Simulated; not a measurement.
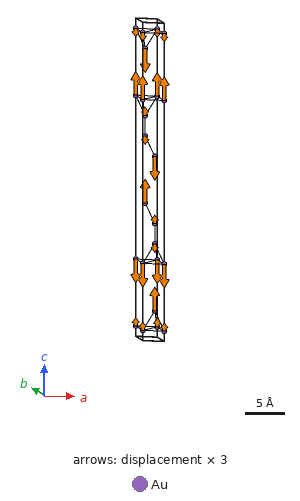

This is a relaxation of a crystal of Au (built on the C_166 type). The starting structure is drawn; orange arrows show the displacements (the part carried along by the change of the cell is left out), 3 times their true length.

The picture is a ball-and-stick view of the conventional cell (3 times the calculation's cell), seen slightly off an axis. Lengths and directions refer to the drawn axes.

Case: C type (R-3m, No. 166).

Theory: DFT PBE, scalar-relativistic, plane waves, PAW.

The input:
```yaml
crystal:
  lattice:
    - [1.4292775148, 0.8251937579, 14.1542775955]
    - [-1.4292775148, 0.8251937579, 14.1542775955]
    - [0.0, -1.6503875158, 14.1542775955]
  atoms:
    - { symbol: Au, position: [0.032240674, 0.032240674, 0.032240674] }
    - { symbol: Au, position: [0.967759326, 0.967759326, 0.967759326] }
    - { symbol: Au, position: [0.2426677824, 0.2426677824, 0.2426677824] }
    - { symbol: Au, position: [0.7573322176, 0.7573322176, 0.7573322176] }
basis:
  ecutwfc: 420
kpoints:
  mp_grid: { grid: [18, 18, 18] }
hamiltonian:
  xc: pbe
scf:
  occupations: { method: gaussian, width: 0.1 }
output:
  forces: true
  stress: true
  eigenvalues: true
relax:
  adjacent_minimum: "off"
  f_tol: 0.01
  max_steps: 80
  cell: { stress_tol: 0.05 }
```

Describe the change and its energy.

Over 15 accepted moves (17 points after the start) the energy falls by 0.510 eV per cell of the calculation. Largest force component: 0.16 eV/Å at the start, 0.00043 eV/Å at the end. Pressure: −0.36 GPa at the start and 0.00 GPa at the end. The SCF was repeated twice at an unchanged geometry on a basis and grid sized afresh for the cell, which shifted the energy by 3.3 meV per cell of the calculation at most. The largest moves relative to the cell, 1.10 Å, are those of Au3 and Au4. Au4 goes along +c. The volume changes by −26.5 %, with a = b 2.859 → 2.870 Å (+0.4 %), c 42.463 → 30.940 Å (−27.1 %). Some distances before and after: Au3–Au4 6.662 → 3.009 Å, Au1–Au2 2.738 → 2.785 Å, Au1–Au4 2.980 → 3.006 Å, Au1–Au1 2.859 → 2.870 Å. New near contacts form: Au3–Au4 (6.66 → 3.01 Å). The space group stays R-3m (No. 166).

Timing: the PBE cell relaxation behind this (4 atoms in its input) took 8.5 min on 4 threads (processor not recorded). The program was a development build.
